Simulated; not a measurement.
Zr₈S₇

```
CELL_PARAMETERS angstrom
10.39195 5.16551 -5.16646
0.00005 5.16658 5.16763
0.00470 -5.17006 5.17111
ATOMIC_POSITIONS crystal
Zr 0.52344 0.50020 0.06538
Zr 0.02344 0.00020 0.06538
Zr 0.73599 0.75839 0.97216
Zr 0.23599 0.25839 0.97216
Zr 0.50240 0.49997 0.48191
Zr 0.00240 0.99997 0.48191
Zr 0.73653 0.73469 0.48056
Zr 0.23653 0.23469 0.48056
Zr 0.73600 0.24167 0.97209
Zr 0.23600 0.74167 0.97209
Zr 0.99683 0.49996 0.97495
Zr 0.49683 0.99996 0.97495
Zr 0.73652 0.26530 0.48057
Zr 0.23652 0.76530 0.48057
Zr 0.52251 0.00021 0.56203
Zr 0.02251 0.50021 0.56203
S 0.76897 0.50000 0.25117
S 0.26897 0.00000 0.25117
S 0.98868 0.72421 0.24695
S 0.48868 0.22421 0.24695
S 0.98970 0.77498 0.75017
S 0.48970 0.27498 0.75017
S 0.98870 0.27595 0.24715
S 0.48870 0.77595 0.24715
S 0.74799 0.00004 0.24671
S 0.24799 0.50004 0.24671
S 0.98970 0.22518 0.74998
S 0.48970 0.72518 0.74998
S 0.76970 0.99999 0.75406
S 0.26970 0.49999 0.75406
```

Space group Cm (the run itself found P1); a generated structure, not necessarily the stable one.

The calculation used DFT PBE, scalar-relativistic, plane waves, PAW.

Question: Predict the valence pseudo-density and electron localisation function between the atoms.

Answer: Zr–S (2.61 Å): ρ at the midpoint is about 0.36 e/Å³; the ELF peaks at about 0.85 in the valence shell of S, 0.8 Å from its nucleus, and is about 0.25 at the midpoint: no shared electron pair shows on this line.
Zr–S (2.64 Å): ρ at the midpoint is about 0.34 e/Å³; the ELF peaks at about 0.85 in the valence shell of S, 0.8 Å from its nucleus, and is about 0.25 at the midpoint (no localised pair shows between them).

Question: Metal or insulator at this level of theory?

Answer: It is metallic or semimetallic at this level of theory: no gap opens.

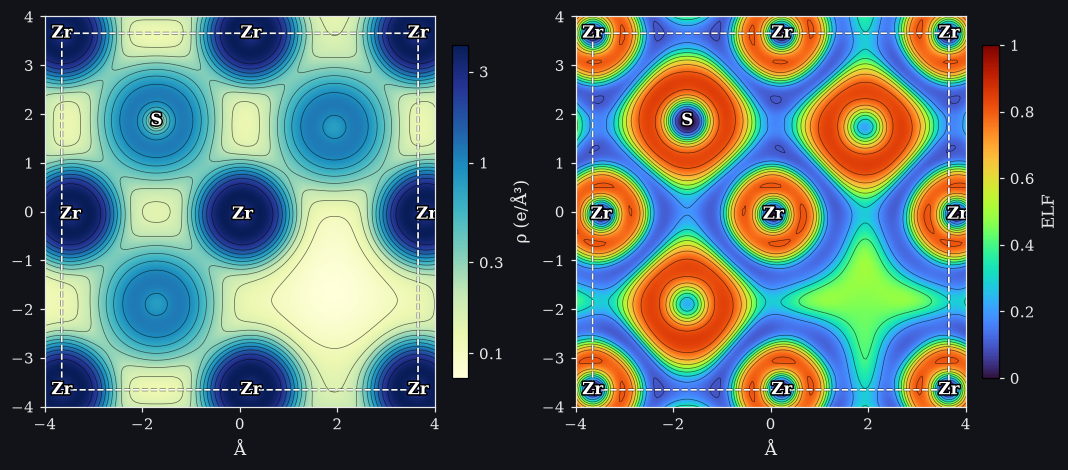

Computed valence pseudo-density and electron localisation function on the (100) plane of the conventional cell, in this order. Atoms just off the plane (S, 0.3 Å away) can leave unmarked features too.

In a PAW calculation such maps are meaningful between the atoms, not at the nuclei.

The PBE single point behind this (15 atoms in its input) took 31 s of wall time on 4 threads of AMD EPYC 9R45 (Zen 5), with a peak memory of 1.9 GiB. Launch command: `dft run input.yaml --threads 4 --pin off --max-ram 9216MiB --backend cpu --events-out ev --progress --plain --runs-dir out`. The host was shared with other jobs. The program was a development build.
